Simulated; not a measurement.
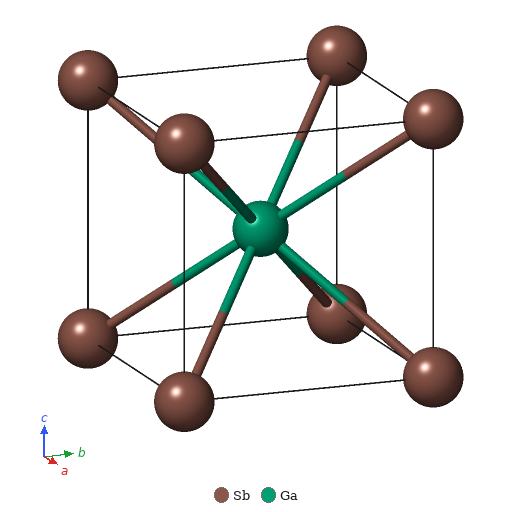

Ball-and-stick drawing of the structure, looking slightly off an axis. Atoms at the boundary of the conventional unit cell (the box) are drawn once for each face, edge or corner they touch. Cell: a = 3.38 Å, b = 3.38 Å, c = 3.38 Å, α = 90.00°, β = 90.00°, γ = 90.00°.

The geometry is that of a generated cell, made by putting these elements into a known structure type (the compound may or may not exist in this form), without relaxation. It was the input of a calculation with the program.

### Explain the picture.

The solid is GaSb. Its lattice is primitive cubic, its space group Pm-3m (No. 221). In terms of structure types, this is caesium chloride (CsCl, B2) type. Counting shared atoms by their share gives 1 Ga, 1 Sb, or 2 atoms. Sb is linked to eight Ga in a cubic arrangement at about 2.9 Å. The coordination shell of Ga holds eight Sb in a cubic arrangement at about 2.9 Å. The bonds build a three-dimensional framework.

Computational set-up: unnamed code, DFT, PAW plane waves, HSE06, spin-orbit, a 420 eV plane-wave basis, the zone sampled with 3×3×3 points, Gaussian smearing of 0.14 eV, no moments seeded, so the run stays non-magnetic, spinor wavefunctions.

### Is it conducting or gapped at this level?

A metal: bands cross the Fermi level.

### What charge does Bader's analysis assign to each element?

Ga +0.12 e; Sb -0.12 e.

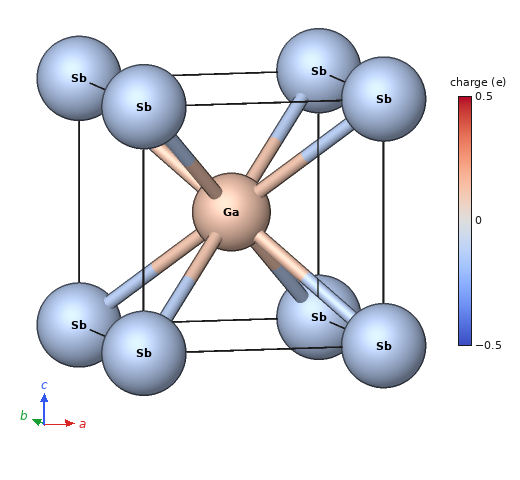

The atoms coloured by those charges. The run's cell of 2 atoms is drawn.

### Is the structure relaxed at this level of theory?

No. All forces vanish to within 0.01 eV/Å. The pressure is 19.6 GPa, so the cell would expand.

The run behind this (2 atoms in its input) took 32 s of wall time on 2 threads (processor not recorded). The program was a development build.
